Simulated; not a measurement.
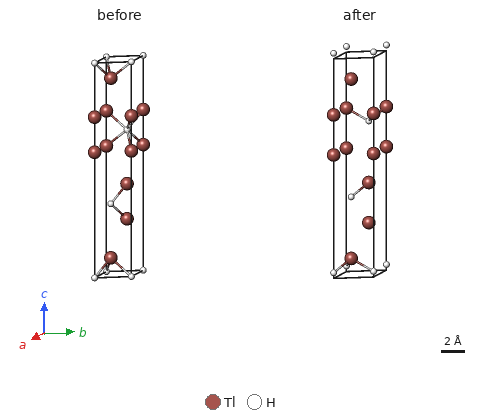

The structure of crystalline Tl₂H (built on the 3R molybdenite_160 type) (coarse preliminary run) before (left) and after (right) a relaxation, at one scale.

The picture is a ball-and-stick view of the conventional cell (3 times the calculation's cell), seen slightly off an axis. Lengths and directions refer to the drawn axes.

Case: 3R molybdenite type (R3m, No. 160).

Computed with an electronic-structure code, DFT PBE, scalar-relativistic, plane waves, PAW. Set-up: plane-wave cutoff 420 eV; k-point mesh 6 × 6 × 6; occupations gaussian; smearing width 0.1 eV; no spin polarisation; cell and atoms relaxed; force threshold 0.04 eV/Å; at most 70 steps.

### Describe what moved and what it gained.

The energy falls by 111 meV per atom in 9 accepted moves (11 points after the start). The largest force component goes from 0.7 to 0.0078 eV/Å. The pressure goes from 6.76 to 0.01 GPa. The line search rejected the trial step at point 2 of the run, counted from 0. The SCF was repeated once at an unchanged geometry on a basis and grid sized afresh for the cell, which shifted the energy by 1.8 meV per atom at most. The atom that moves furthest relative to the cell is the H atom (0.50 Å along +c). Largest moves by element: H 0.50 Å, Tl 0.44 Å. Cell: a = b 3.295 → 3.578 Å (+8.6 %), c 19.138 → 19.557 Å (+2.2 %). Volume +20.5 %. Among the contacts that change: H–Tl 2.463 → 3.274 Å, H–Tl 2.463 → 2.309 Å. The space group stays R3m (No. 160). The run took 44 s on 1 thread of Arm Neoverse V1, on a shared host, peak memory 0.35 GiB.
